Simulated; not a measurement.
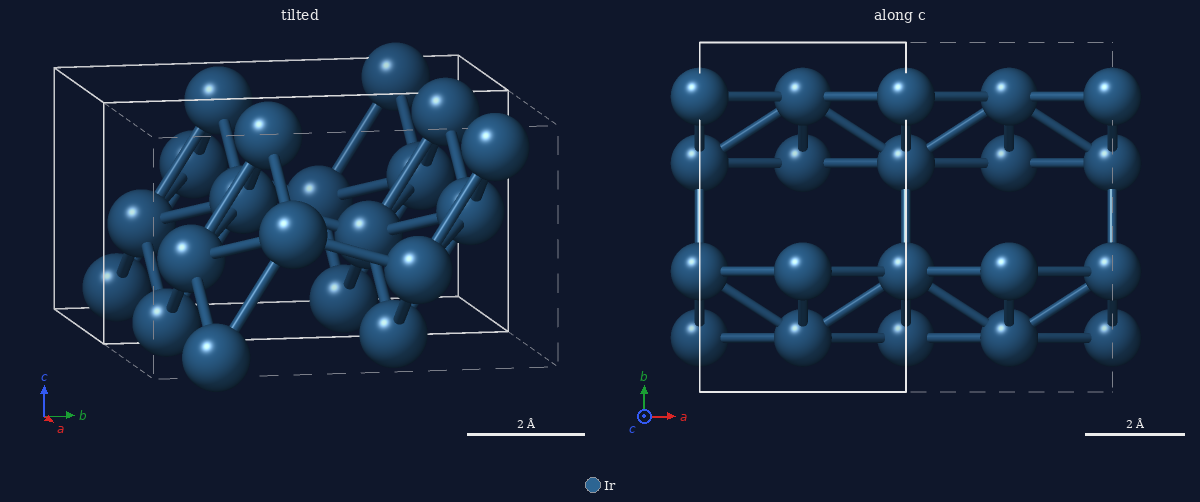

Ball-and-stick representation of a periodic structure, projected slightly off an axis and along the c axis. A 2×1×1 array of cells is drawn; the conventional unit cell has the solid edges.

Ir, space group Cmce (No. 64), a = 4.18 Å, b = 7.08 Å, c = 4.18 Å, α = 90.00°, β = 90.00°, γ = 90.00°.

Level of theory and settings: DFT, PAW plane waves, LDA, spin-orbit, a cutoff energy of 420 eV, k-points about 0.30 Å⁻¹ apart, Fermi-Dirac smearing of 0.1 eV, spinor wavefunctions.

> Predict the gap.

No gap: in this calculation bands cross the Fermi level.

> State the hydrostatic pressure.

The computed pressure is 28.5 GPa (compressed: it would expand). The stress isn't hydrostatic: its largest component is 35.0 GPa in size.

About the cell: it is a generated cell, made by putting these elements into a known structure type (the compound may or may not exist in this form), and it is unrelaxed. A calculation with the program used it as input.

At this level of theory the cell isn't at rest (compressed, at 29 GPa), so its distances can differ from those at equilibrium, the more so the softer the solid.

The run behind this (4 atoms in its input) took 3.7 min of wall time on 2 threads (processor not recorded). The program was a development build.
